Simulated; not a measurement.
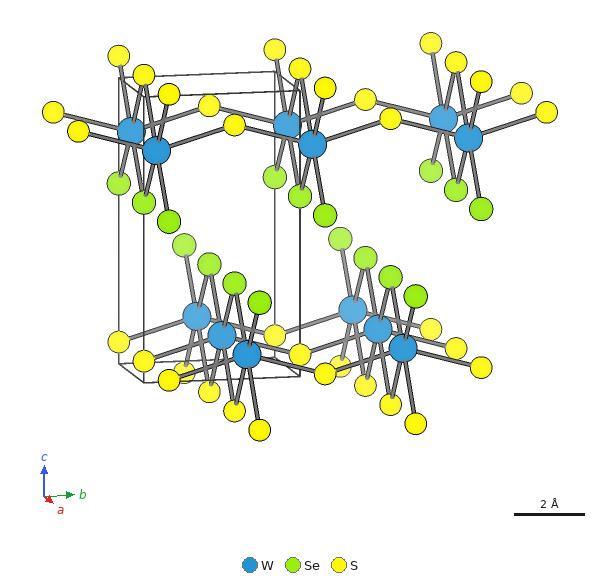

**Figure 1.** The starting structure (ball-and-stick view of the cell of the calculation, repeated 2 × 2 × 1, seen slightly off an axis; bonded neighbours outside the cell are drawn too). Near neighbours in the crystal (not all of them lie inside the picture): W has 4 S at 2.41 to 2.52 Å and 2 Se at 2.42 Å; Se has 2 W at 2.42 Å; S has 4 W at 2.41 to 2.52 Å.

**Geometry relaxation, with input and output: WSeS (part 1 of 2)**

WSeS (6 atoms in the cell), computed with DFT, r2SCAN+rVV10, plane waves, PAW, no spin polarisation.

The structure was built on a prototype by a generator; it need not be a known phase. The geometry comes from this level: PBEsol.

Output
```
Engine: dft, aarch64-unknown-linux-gnu
Pseudopotentials: kind: paw
Pseudopotential: W, paw, valence charge 14, recommended cutoff 500 eV (meta_gga), W.paw
Pseudopotential: Se, paw, valence charge 16, recommended cutoff 500 eV (meta_gga), Se.paw
Pseudopotential: S, paw, valence charge 6, recommended cutoff 500 eV (meta_gga), S.paw
Functional definition: r2SCAN+rVV10
  parameter k0 = 0.174
  parameter k1 = 0.065
  parameter a1 = 4.9479
  exchange = r2scan_x(k0 = k0, k1 = k1, a1 = a1)
  correlation = r2scan_c + rvv10(11.95, 0.0093)
Crystal: 6 atoms, lattice volume = 125.581 Å³
Basis set: ecut = 500 eV, 3189 PW (Γ), exchange–correlation on 108×160×288 points (64 copies of the dense FFT grid, shifted against one another)
Bands: 44, of which v1, the nominal top of the filled ones, is band 36 counted from 1 (35 counted from 0)
Symmetry: 8 space group operations
Space group: Pmmn (ITA 59), of the structure as read, at distance tolerance 5.0e-5 Å
k-points: 60 of 192
Non-local potential: W, projectors of the file, l = 0: 3, l = 1: 2, l = 2: 2, l = 3: 1
Non-local potential: Se, projectors of the file, l = 0: 2, l = 1: 2, l = 2: 3, l = 3: 1
Non-local potential: S, projectors of the file, l = 0: 2, l = 1: 2, l = 2: 2
PAW form: soft (Blöchl's): semilocal exchange-correlation on the pseudo side does not see the compensation charge
rVV10 density: all electrons in the spheres
PAW frozen core: W, regenerated for the run's functional (the file was generated under x = pbe(κ = 0.804, μ = 0.2195149727645171), c = pbe(β = 0.06672455060314922))
PAW frozen core: Se, regenerated for the run's functional (the file was generated under x = pbe(κ = 0.804, μ = 0.2195149727645171), c = pbe(β = 0.06672455060314922))
PAW frozen core: S, regenerated for the run's functional (the file was generated under x = pbe(κ = 0.804, μ = 0.2195149727645171), c = pbe(β = 0.06672455060314922))
PAW one-centre angular grid: W, 590 points (default); XC on 160 Gauss nodes
PAW one-centre angular grid: Se, 590 points (default); XC on 160 Gauss nodes
PAW one-centre angular grid: S, 302 points (default); XC on 160 Gauss nodes
Initial density: superposition of atomic densities (neutral atoms: chi_scale 0, normalization atom), corrected by the library's trained network
Initial wavefunctions: pseudopotential atomic-orbital guess
Functional: x = r2scan, c = r2scan + rvv10(b = 11.95, C = 0.0093); τ floored in thin density (d = 2e-4 eV/Å³)
SCF iter   1: F=—  HF=-33554.300818 eV  |F-HF|=—  |Δ(HF+E_count)|=         —  Δρ=8.82e-3  dr2=7.62e-2  dr2_τ=1.19e-1  ethr=1.77e-3  ⟨swp⟩=6.6  Hψ=10258  notcnv=0  defer=8
preconditioner: auto → LDOS  [metal: Δε(μ)=0.043 eV  Ē_g=8.610 eV  σ=0.030 eV  W_gap=0.34  n_scr=30 (ndim 8)  ℏωp=19.9 eV  f_vac=0.071  D(μ)=2.05/eV (n_scr^D=10)  β→1.0]
SCF iter   2: F=—  HF=-33554.419089 eV  |F-HF|=—  |Δ(HF+E_count)|=   1.18e-1  Δρ=4.09e-3  dr2=3.69e-2  dr2_τ=4.65e-3  ethr=1.06e-4  ⟨swp⟩=3.6  Hψ=5682  notcnv=0  defer=112
SCF iter   3: F=—  HF=-33554.412501 eV  |F-HF|=—  |Δ(HF+E_count)|=   6.59e-3  Δρ=9.64e-4  dr2=1.20e-3  dr2_τ=2.10e-4  ethr=5.13e-5  ⟨swp⟩=2.1  Hψ=3826  notcnv=0  defer=112
SCF iter   4: F=—  HF=-33554.412969 eV  |F-HF|=—  |Δ(HF+E_count)|=   4.69e-4  Δρ=3.21e-4  dr2=2.82e-4  dr2_τ=1.03e-5  ethr=1.66e-6  ⟨swp⟩=2.0  Hψ=3810  notcnv=0  defer=112
SCF iter   5: F=—  HF=-33554.412910 eV  |F-HF|=—  |Δ(HF+E_count)|=   5.98e-5  Δρ=5.91e-5  dr2=5.43e-6  dr2_τ=4.43e-7  ethr=3.91e-7  ⟨swp⟩=2.1  Hψ=3610  notcnv=0  defer=112
SCF iter   6: F=—  HF=-33554.412915 eV  |F-HF|=—  |Δ(HF+E_count)|=   5.74e-6  Δρ=2.12e-5  dr2=1.06e-6  dr2_τ=6.08e-8  ethr=7.54e-9  ⟨swp⟩=2.2  Hψ=3984  notcnv=0  defer=112
SCF iter   7: F=-33554.412916 eV  HF=-33554.412916 eV  |F-HF|=5.21e-9  |Δ(HF+E_count)|=   2.18e-7  Δρ=7.91e-6  dr2=9.37e-8  dr2_τ=1.14e-8  ethr=1.39e-10  ⟨swp⟩=7.8  Hψ=17954  notcnv=0
SCF 1 converged in 7 iterations: F = -33554.412916 eV  dr2 = 9.37e-8
  greatest PAW one-centre occupation: 1.000 electrons in one spin orbital (limit 2), on the Se atom at site 3 (counted from 0), in its partial waves of l = 2
relax step   1: F+E_penalty+E_count = -33554.41291569 eV  Δ(F+E_penalty+E_count) = +0.000e0 eV  max|allowed force component| = 2.325e-1 eV/Å  Δτ_max = 0.0000 Å  P = +1.618 GPa  Ω = 125.581 Å³  (7 SCF iters, dr2 threshold 1.00e-7 eV, accepted)
Crystal: 6 atoms, lattice volume = 130.984 Å³
Basis set: ecut = 500 eV, 3347 PW (Γ), exchange–correlation on 108×160×288 points (64 copies of the dense FFT grid, shifted against one another)
rVV10 density: all electrons in the spheres
Initial density: handed on by an earlier stage of this run
Initial wavefunctions: those handed on with the density
iter 1 solved again at ethr=1.41e-4 eV; its pass at ethr=3.10e-3 eV (dr2=1.02e-1 eV) is discarded
SCF iter   1: F=—  HF=-33554.274666 eV  |F-HF|=—  |Δ(HF+E_count)|=         —  Δρ=5.77e-3  dr2=1.05e-1  dr2_τ=1.57e-1  ethr=1.41e-4  ⟨swp⟩=2.0  Hψ=12061  notcnv=0
preconditioner: auto → LDOS  [metal: Δε(μ)=0.007 eV  Ē_g=8.489 eV  σ=0.030 eV  W_gap=0.06  n_scr=38 (ndim 8)  ℏωp=19.5 eV  f_vac=0.085  D(μ)=2.33/eV (n_scr^D=10)  β→1.0]
SCF iter   2: F=—  HF=-33554.433110 eV  |F-HF|=—  |Δ(HF+E_count)|=   1.58e-1  Δρ=5.72e-3  dr2=1.67e-1  dr2_τ=6.86e-3  ethr=1.41e-4  ⟨swp⟩=3.0  Hψ=4972  notcnv=0
SCF iter   3: F=—  HF=-33554.410999 eV  |F-HF|=—  |Δ(HF+E_count)|=   2.21e-2  Δρ=1.01e-3  dr2=1.20e-3  dr2_τ=5.47e-5  ethr=1.41e-4  ⟨swp⟩=2.0  Hψ=3760  notcnv=0  defer=13
SCF iter   4: F=—  HF=-33554.411237 eV  |F-HF|=—  |Δ(HF+E_count)|=   2.37e-4  Δρ=3.23e-4  dr2=2.73e-4  dr2_τ=1.81e-5  ethr=1.67e-6  ⟨swp⟩=2.0  Hψ=4200  notcnv=0  defer=13
SCF iter   5: F=—  HF=-33554.411202 eV  |F-HF|=—  |Δ(HF+E_count)|=   3.51e-5  Δρ=7.47e-5  dr2=1.43e-5  dr2_τ=6.64e-7  ethr=3.79e-7  ⟨swp⟩=2.0  Hψ=3441  notcnv=0  defer=13
SCF iter   6: F=—  HF=-33554.411200 eV  |F-HF|=—  |Δ(HF+E_count)|=   1.68e-6  Δρ=2.08e-5  dr2=7.47e-7  dr2_τ=3.62e-8  ethr=1.98e-8  ⟨swp⟩=2.2  Hψ=4177  notcnv=0  defer=13
SCF iter   7: F=-33554.411200 eV  HF=-33554.411200 eV  |F-HF|=2.24e-8  |Δ(HF+E_count)|=   7.47e-8  Δρ=5.62e-6  dr2=2.77e-8  dr2_τ=2.06e-9  ethr=8.33e-10  ⟨swp⟩=9.9  Hψ=20971  notcnv=0
SCF 2 converged in 7 iterations: F = -33554.411200 eV  dr2 = 2.77e-8
  Residual-converged pass: ⟨swp⟩=1.0  Hψ=2880  notcnv=0  max |occ|·‖R‖ = 7.1e-9 eV (tolerance 1.0e-8 eV)  dr2=2.77e-8  dr2_τ=2.06e-9  dr2_onsite=1.79e-9  max |Δocc| = 1.1e-12
relax step   2: F+E_penalty+E_count = -33554.41120017 eV  Δ(F+E_penalty+E_count) = +1.716e-3 eV  max|allowed force component| = 3.573e-2 eV/Å  Δτ_max = 0.0601 Å  P = -1.078 GPa  Ω = 130.984 Å³  energy of the carried Pulay correction = -1.102e-3 eV  (7 SCF iters, dr2 threshold 6.00e-7 eV, rejected (line search))
Crystal: 6 atoms, lattice volume = 127.864 Å³
Basis set: ecut = 500 eV, 3241 PW (Γ), exchange–correlation on 108×160×288 points (64 copies of the dense FFT grid, shifted against one another)
rVV10 density: all electrons in the spheres
iter 1 solved again at ethr=3.44e-5 eV; its pass at ethr=3.10e-3 eV (dr2=2.48e-2 eV) is discarded
SCF iter   1: F=—  HF=-33554.390212 eV  |F-HF|=—  |Δ(HF+E_count)|=         —  Δρ=3.30e-3  dr2=2.54e-2  dr2_τ=9.37e-2  ethr=3.44e-5  ⟨swp⟩=1.9  Hψ=12436  notcnv=0
preconditioner: auto → LDOS  [metal: Δε(μ)=0.061 eV  Ē_g=8.541 eV  σ=0.030 eV  W_gap=0.46  n_scr=38 (ndim 8)  ℏωp=19.7 eV  f_vac=0.072  D(μ)=1.88/eV (n_scr^D=10)  β→1.0]
SCF iter   2: F=—  HF=-33554.442145 eV  |F-HF|=—  |Δ(HF+E_count)|=   5.19e-2  Δρ=3.31e-3  dr2=6.61e-2  dr2_τ=1.97e-3  ethr=3.44e-5  ⟨swp⟩=3.8  Hψ=6552  notcnv=0  recentre
SCF iter   3: F=—  HF=-33554.433422 eV  |F-HF|=—  |Δ(HF+E_count)|=   8.72e-3  Δρ=1.16e-3  dr2=1.22e-3  dr2_τ=5.09e-5  ethr=3.44e-5  ⟨swp⟩=2.1  Hψ=3855  notcnv=0
SCF iter   4: F=—  HF=-33554.433893 eV  |F-HF|=—  |Δ(HF+E_count)|=   4.71e-4  Δρ=5.93e-4  dr2=7.74e-4  dr2_τ=4.04e-5  ethr=1.70e-6  ⟨swp⟩=2.0  Hψ=4381  notcnv=0  defer=4
SCF iter   5: F=—  HF=-33554.433761 eV  |F-HF|=—  |Δ(HF+E_count)|=   1.32e-4  Δρ=1.99e-4  dr2=1.34e-4  dr2_τ=2.34e-6  ethr=1.08e-6  ⟨swp⟩=2.0  Hψ=3438  notcnv=0  defer=4
SCF iter   6: F=—  HF=-33554.433749 eV  |F-HF|=—  |Δ(HF+E_count)|=   1.21e-5  Δρ=5.17e-5  dr2=6.89e-6  dr2_τ=1.42e-7  ethr=1.87e-7  ⟨swp⟩=1.5  Hψ=2719  notcnv=0  defer=4
SCF iter   7: F=—  HF=-33554.433751 eV  |F-HF|=—  |Δ(HF+E_count)|=   2.01e-6  Δρ=8.85e-6  dr2=8.03e-8  dr2_τ=1.06e-8  ethr=9.57e-9  ⟨swp⟩=2.0  Hψ=3530  notcnv=0  defer=4
SCF iter   8: F=—  HF=-33554.433751 eV  |F-HF|=—  |Δ(HF+E_count)|=   5.34e-7  Δρ=2.35e-6  dr2=5.56e-9  dr2_τ=1.52e-9  ethr=1.12e-10  ⟨swp⟩=2.0  Hψ=4100  notcnv=0  defer=4
SCF iter   9: F=—  HF=-33554.433751 eV  |F-HF|=—  |Δ(HF+E_count)|=   3.19e-9  Δρ=1.01e-6  dr2=2.43e-9  dr2_τ=9.65e-11  ethr=7.73e-12  ⟨swp⟩=2.0  Hψ=3718  notcnv=0  defer=4
SCF iter  10: F=—  HF=-33554.433751 eV  |F-HF|=—  |Δ(HF+E_count)|=  2.47e-10  Δρ=3.39e-7  dr2=2.25e-10  dr2_τ=3.91e-12  ethr=3.37e-12  ⟨swp⟩=2.2  Hψ=3330  notcnv=0  defer=4
SCF iter  11: F=-33554.433751 eV  HF=-33554.433751 eV  |F-HF|=0.00e0  |Δ(HF+E_count)|=  1.46e-11  Δρ=5.65e-8  dr2=6.67e-12  dr2_τ=3.30e-13  ethr=1.00e-12  ⟨swp⟩=7.0  Hψ=13107  notcnv=0
SCF 3 converged in 11 iterations: F = -33554.433751 eV  dr2 = 6.67e-12
relax step   3: F+E_penalty+E_count = -33554.43375132 eV  Δ(F+E_penalty+E_count) = -2.084e-2 eV  max|allowed force component| = 2.026e-2 eV/Å  Δτ_max = 0.0134 Å  P = -0.011 GPa  Ω = 127.864 Å³  energy of the carried Pulay correction = -4.714e-4 eV  (11 SCF iters, accepted)
Crystal: 6 atoms, lattice volume = 127.816 Å³
Basis set: ecut = 500 eV, 3253 PW (Γ), exchange–correlation on 108×160×288 points (64 copies of the dense FFT grid, shifted against one another)
rVV10 density: all electrons in the spheres
iter 1 solved again at ethr=6.27e-8 eV; its pass at ethr=3.10e-3 eV (dr2=4.52e-5 eV) is discarded
SCF iter   1: F=—  HF=-33554.433921 eV  |F-HF|=—  |Δ(HF+E_count)|=         —  Δρ=1.75e-4  dr2=5.60e-5  dr2_τ=1.48e-4  ethr=6.27e-8  ⟨swp⟩=3.0  Hψ=12063  notcnv=0
preconditioner: auto → LDOS  [metal: Δε(μ)=0.053 eV  Ē_g=8.544 eV  σ=0.030 eV  W_gap=0.41  n_scr=38 (ndim 8)  ℏωp=19.7 eV  f_vac=0.074  D(μ)=1.89/eV (n_scr^D=10)  β→1.0]
SCF iter   2: F=—  HF=-33554.434022 eV  |F-HF|=—  |Δ(HF+E_count)|=   1.01e-4  Δρ=1.30e-4  dr2=8.40e-5  dr2_τ=1.62e-6  ethr=6.27e-8  ⟨swp⟩=3.0  Hψ=6140  notcnv=0
SCF iter   3: F=—  HF=-33554.434009 eV  |F-HF|=—  |Δ(HF+E_count)|=   1.34e-5  Δρ=3.21e-5  dr2=1.91e-6  dr2_τ=1.71e-7  ethr=6.27e-8  ⟨swp⟩=2.0  Hψ=3435  notcnv=0
SCF iter   4: F=-33554.434008 eV  HF=-33554.434009 eV  |F-HF|=5.65e-8  |Δ(HF+E_count)|=   5.72e-8  Δρ=9.73e-6  dr2=1.44e-7  dr2_τ=1.83e-8  ethr=3.31e-10  ⟨swp⟩=7.9  Hψ=18415  notcnv=0
SCF 4 converged in 4 iterations: F = -33554.434008 eV  dr2 = 1.44e-7
relax step   4: F+E_penalty+E_count = -33554.43400847 eV  Δ(F+E_penalty+E_count) = -2.572e-4 eV  max|allowed force component| = 7.945e-3 eV/Å  Δτ_max = 0.0013 Å  P = +0.000 GPa  Ω = 127.816 Å³  energy of the carried Pulay correction = -4.615e-4 eV  (4 SCF iters, dr2 threshold 2.39e-7 eV, accepted)
Crystal: 6 atoms, lattice volume = 127.781 Å³
rVV10 density: all electrons in the spheres
iter 1 solved again at ethr=3.53e-8 eV; its pass at ethr=3.10e-3 eV (dr2=2.54e-5 eV) is discarded
SCF iter   1: F=—  HF=-33554.433988 eV  |F-HF|=—  |Δ(HF+E_count)|=         —  Δρ=1.44e-4  dr2=3.27e-5  dr2_τ=1.36e-4  ethr=3.53e-8  ⟨swp⟩=3.0  Hψ=12118  notcnv=0
preconditioner: auto → LDOS  [metal: Δε(μ)=0.052 eV  Ē_g=8.544 eV  σ=0.030 eV  W_gap=0.41  n_scr=38 (ndim 8)  ℏωp=19.7 eV  f_vac=0.074  D(μ)=1.91/eV (n_scr^D=10)  β→1.0]
SCF iter   2: F=—  HF=-33554.434086 eV  |F-HF|=—  |Δ(HF+E_count)|=   9.83e-5  Δρ=1.03e-4  dr2=3.95e-5  dr2_τ=7.60e-7  ethr=3.53e-8  ⟨swp⟩=3.1  Hψ=6251  notcnv=0
SCF iter   3: F=—  HF=-33554.434078 eV  |F-HF|=—  |Δ(HF+E_count)|=   7.55e-6  Δρ=3.11e-5  dr2=1.44e-6  dr2_τ=1.08e-7  ethr=3.53e-8  ⟨swp⟩=2.0  Hψ=3481  notcnv=0
SCF iter   4: F=—  HF=-33554.434079 eV  |F-HF|=—  |Δ(HF+E_count)|=   1.60e-7  Δρ=9.65e-6  dr2=3.09e-7  dr2_τ=2.66e-8  ethr=2.00e-9  ⟨swp⟩=2.2  Hψ=3917  notcnv=0
SCF iter   5: F=-33554.434079 eV  HF=-33554.434079 eV  |F-HF|=1.38e-8  |Δ(HF+E_count)|=   4.33e-9  Δρ=3.30e-6  dr2=2.04e-8  dr2_τ=2.39e-9  ethr=6.22e-11  ⟨swp⟩=7.6  Hψ=17172  notcnv=0
SCF 5 converged in 5 iterations: F = -33554.434079 eV  dr2 = 2.04e-8
relax step   5: F+E_penalty+E_count = -33554.43407861 eV  Δ(F+E_penalty+E_count) = -7.014e-5 eV  max|allowed force component| = 3.033e-3 eV/Å  Δτ_max = 0.0012 Å  P = -0.001 GPa  Ω = 127.781 Å³  energy of the carried Pulay correction = -4.543e-4 eV  (5 SCF iters, dr2 threshold 4.48e-8 eV, accepted)
rVV10 density: all electrons in the spheres
Initial wavefunctions: pseudopotential atomic-orbital guess (no wavefunctions were taken with the density)
iter 1 solved again at ethr=1.45e-7 eV; its pass at ethr=3.10e-3 eV (dr2=1.05e-4 eV) is discarded
SCF iter   1: F=—  HF=-33554.434544 eV  |F-HF|=—  |Δ(HF+E_count)|=         —  Δρ=5.23e-5  dr2=2.78e-7  dr2_τ=2.85e-6  ethr=1.45e-7  ⟨swp⟩=3.7  Hψ=17276  notcnv=0
preconditioner: auto → LDOS  [metal: Δε(μ)=0.051 eV  Ē_g=8.544 eV  σ=0.030 eV  W_gap=0.40  n_scr=38 (ndim 8)  ℏωp=19.7 eV  f_vac=0.074  D(μ)=1.93/eV (n_scr^D=10)  β→1.0]
SCF iter   2: F=—  HF=-33554.434560 eV  |F-HF|=—  |Δ(HF+E_count)|=   1.68e-5  Δρ=3.41e-6  dr2=2.77e-8  dr2_τ=1.74e-9  ethr=3.87e-10  ⟨swp⟩=3.3  Hψ=5895  notcnv=0
SCF iter   3: F=—  HF=-33554.434560 eV  |F-HF|=—  |Δ(HF+E_count)|=   3.51e-9  Δρ=2.05e-6  dr2=1.71e-8  dr2_τ=5.11e-10  ethr=3.84e-11  ⟨swp⟩=2.0  Hψ=4697  notcnv=0
SCF iter   4: F=—  HF=-33554.434560 eV  |F-HF|=—  |Δ(HF+E_count)|=   3.75e-9  Δρ=8.42e-7  dr2=2.11e-9  dr2_τ=9.70e-12  ethr=2.38e-11  ⟨swp⟩=2.0  Hψ=3465  notcnv=0
SCF iter   5: F=—  HF=-33554.434560 eV  |F-HF|=—  |Δ(HF+E_count)|=  6.98e-10  Δρ=2.07e-7  dr2=1.90e-10  dr2_τ=1.21e-12  ethr=2.93e-12  ⟨swp⟩=2.0  Hψ=4680  notcnv=0
SCF iter   6: F=-33554.434560 eV  HF=-33554.434560 eV  |F-HF|=7.28e-12  |Δ(HF+E_count)|=  3.64e-11  Δρ=3.52e-8  dr2=2.74e-12  dr2_τ=2.77e-13  ethr=1.00e-12  ⟨swp⟩=7.2  Hψ=12440  notcnv=0
SCF 6 converged in 6 iterations: F = -33554.434560 eV  dr2 = 2.74e-12
relax step   6: F+E_penalty+E_count = -33554.43456046 eV  Δ(F+E_penalty+E_count) = -4.818e-4 eV  max|allowed force component| = 3.034e-3 eV/Å  Δτ_max = 0.0000 Å  P = +0.001 GPa  Ω = 127.781 Å³  stress off target by 5.70e-3 GPa  SCF on the basis re-selected at this cell (its energy is not comparable with the rows above)  (6 SCF iters)
```

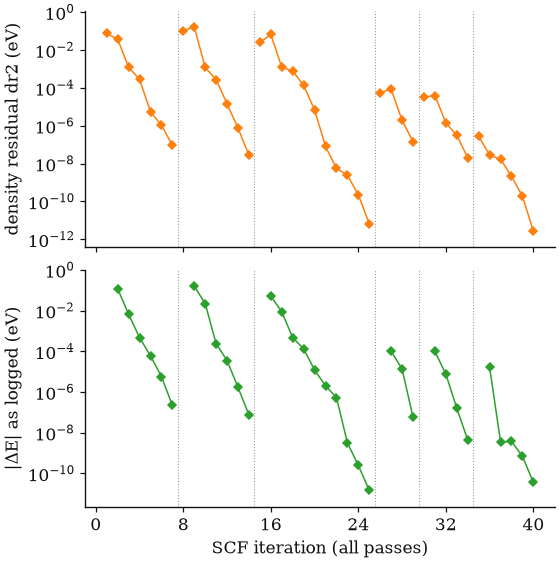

**Figure 2.** Convergence of the self-consistent field: density residual dr2 and size of the energy change against the SCF iteration. The dotted lines part the SCF passes of the relaxation: geometry steps, rejected trials and re-solves on a re-selected basis. The 6 passes take 4 to 11 iterations each, 40 in all.

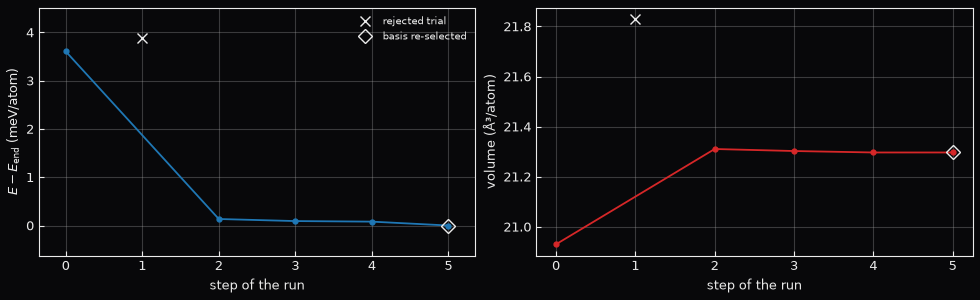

**Figure 3.** Progress of the relaxation, step by step (the first geometry is step 0 here and step 1 in the log).

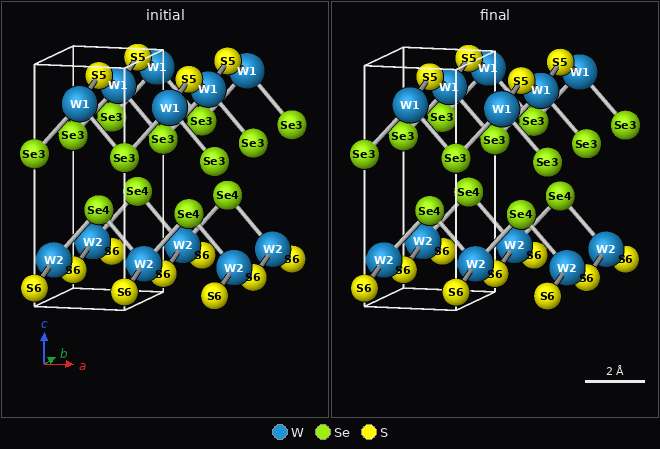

**Figure 4.** Before (left) and after (right) the relaxation, at one scale (ball-and-stick view of the cell of the calculation, repeated 2 × 2 × 1, seen slightly off an axis). After 4 geometry steps the energy has fallen by 3.5 meV per atom. The largest force component goes from 0.23 to 0.003 eV/Å. The pressure goes from 1.62 to 0.00 GPa. The line search rejected the trial step at point 1 (counted from 0) and went back. The largest moves relative to the cell, 0.011 Å, are those of Se3 and Se4. By element the largest moves are Se 0.011 Å, W 0.004 Å, S 0.001 Å. The volume changes by +1.8 %, with a 3.228 → 3.281 Å (+1.7 %), b 4.632 → 4.662 Å (+0.7 %), c 8.400 → 8.352 Å (−0.6 %). Distances before and after: W1–S5 2.408 → 2.423 Å, W1–S6 2.520 → 2.531 Å. The space group stays Pmmn (No. 59). A last SCF at the same geometry on a re-selected plane-wave basis shifts the energy by −0.1 meV per atom. (Atoms are counted from 1 in the order of the input.)

```
basis re-selected at this cell: Δ(F+E_penalty+E_count) = -4.818e-4 eV, ΔP = +0.002 GPa vs the last step (what re-selecting the basis moved, of the pressure what is left beyond the Pulay correction that the steps carried, after the strain that the cell walked since its last selection, with what the two solves' SCF thresholds leave and, on support functions, any second-order correction that the steps lacked; it is no measure of the basis error at this ecutwfc). This SCF's stress stands 5.70e-3 GPa from its target on what of the cell is left free (relax.cell.stress_tol is 5.00e-2 GPa) and its largest allowed force component is 3.03e-3 eV/Å (relax.f_tol is 1.00e-2 eV/Å): within both
SCF converged after 6 iterations
Free energy (F): -33554.434560 eV
Harris-Foulkes:  -33554.434560 eV  (|F-HF|=7.28e-12)
Internal energy: -33554.428247 eV  (E = F + TS)
E sigma→0 (E₀):  -33554.431404 eV
Entropy (-TS):   -0.006313 eV (-1.052 meV/atom)
Fermi energy:    10.705029 eV
--- Per-component energies (eV) ---
  E_band       = -1221.660782
  E_kinetic    = 1355.016474
  E_local      = -7778.948769  (includes V_loc(G=0)·N_el)
  E_nonlocal   = -1128.824564
  E_hartree    = 3533.772936
  E_xc         = -867.479740
  E_vxc        = -917.183472  (∫ρ·V_xc dr)
  E_paw        = -22256.838078  (= ΣΔE_a)
  E_vpaw       = 134.804519  (= ΣTr[D̂ρ^β])
  E_aug_tail   = -0.000474  (compensation charges beyond the density's cutoff)
  E_vtau       = 45.929595  (kinetic-family band-sum trace: ∫τ·v_τ [+ j·A + Jᵃ·Aᵃ] dr)
  E_ewald      = -6406.201061
  E_core_change = -4.924972  (= ΣΔE_core)
  E_smearing   = -0.006313  (= −TS)
  E_closure    = -0.000000  (closes the sum)
  Σ components = -33554.434560   (vs F -33554.434560, Δ=0.00e0)
--- Forces (eV/Å), atoms counted from 1 ---
  atom   1  W     -0.00000000     0.00000000    -0.00303394
  atom   2  W      0.00000000     0.00000000     0.00303394
  atom   3  Se    -0.00000000     0.00000000     0.00069662
  atom   4  Se     0.00000000     0.00000000    -0.00069662
  atom   5  S      0.00000000     0.00000000     0.00059290
  atom   6  S     -0.00000000     0.00000000    -0.00059290
  max |Σ_I F_I| component: 3.25e-19 eV/Å
```

Time and hardware: the r2SCAN+rVV10 relaxation behind this (6 atoms in its input) needed 2.3 min of wall time on 2 threads of Arm Neoverse V2, with a peak memory of 0.97 GiB. Command: `dft run input.yaml --threads 2 --pin off --max-ram 2211MiB --backend cpu --events-out ev --progress --plain --runs-dir out`. The host was shared with other jobs. The program was a development build.
